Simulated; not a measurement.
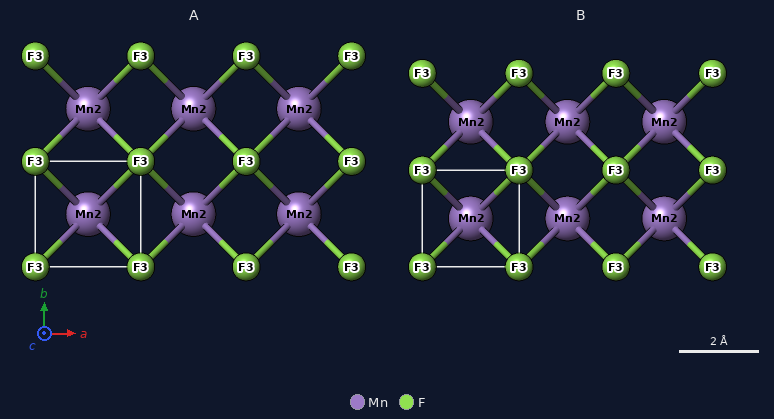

Two geometries of solid Mn2F (a generated structure, set up in P4/mmm), drawn at one scale. One is the start of a relaxation, the other its converged end. Style: ball-and-stick. Shown: the cell of the calculation, repeated 3 × 2 × 1 with one cell outlined, along the c axis.

Level of theory: DFT PBE, scalar-relativistic, plane waves, PAW. (plane-wave cutoff 420 eV; k-point mesh 18 × 18 × 8; occupations gaussian; smearing width 0.1 eV; collinear spin; cell and atoms relaxed; force threshold 0.01 eV/Å; at most 80 steps)

Question: Which one is relaxed?

Answer: Structure A is the relaxed one. The energy falls by 110 meV per atom in 13 accepted moves (17 points after the start). The largest force component goes from 0.011 to 0.0022 eV/Å. The pressure goes from 0.68 to 0.01 GPa. The line search rejected the trial step at point 6 of the run, counted from 0. The SCF was repeated 3 times at an unchanged geometry on a basis and grid sized afresh for the cell, which shifted the energy by 19.0 meV per atom at most. The largest moves relative to the cell, 0.16 Å, are those of Mn atoms. F stays in place. The drawn cell changes as follows: a = b 2.465 → 2.686 Å (+9.0 %), c 5.732 → 6.040 Å (+5.4 %); the volume changes by +25.1 %. Some distances before and after: Mn–Mn 2.200 → 2.638 Å, Mn–Mn 2.465 → 2.686 Å, F–Mn 2.482 → 2.550 Å. The space group stays P4/mmm (No. 123). The run may lie on a higher electronic state than the lowest, so the end point isn't shown to be the ground-state structure.

The PBE cell relaxation behind this (3 atoms in its input) needed 13 min on one thread of Arm Neoverse V1, with a peak memory of 0.69 GiB. Command: `dft run input.yaml --threads 1 --pin off --max-ram 2048MiB --backend cpu --events-out ev --progress --plain --runs-dir out`. The host was shared with other jobs. The program was a development build.
